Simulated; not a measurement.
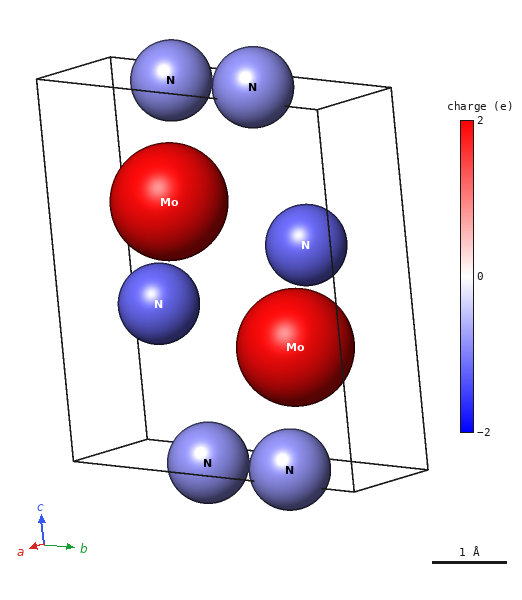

The image is a spheres-only drawing of a crystal, viewed slightly off an axis. The frame is the simulation cell; atoms at its boundary are shown with their periodic copies. The atoms of this MoN2 cell are coloured by their Bader charge.

Electronic-structure method: DFT, PAW plane waves, PBE. Parameters: a 420 eV plane-wave basis, a 7×7×7 k-point grid, Fermi-Dirac smearing of 0.1 eV, no spin polarisation. The pressure of the cell is 38 GPa.

Interpret the colouring.

Answer. Most positive: Mo; most negative: N. Charges: about Mo +1.9 e; N -1.1 to -0.8 e.

Where the cell comes from: a generated cell, made by putting these elements into a known structure type (the compound may or may not exist in this form). No relaxation was applied. It was run through an electronic-structure code as a DFT input.

At this level of theory the cell isn't at rest (compressed, at 38 GPa and force components up to 4.1 eV/Å), so its distances can differ from those at equilibrium, the more so the softer the solid.

Timing: the run behind this (6 atoms in its input) took 68 s of wall time on one thread (processor not recorded). The program was a development build.
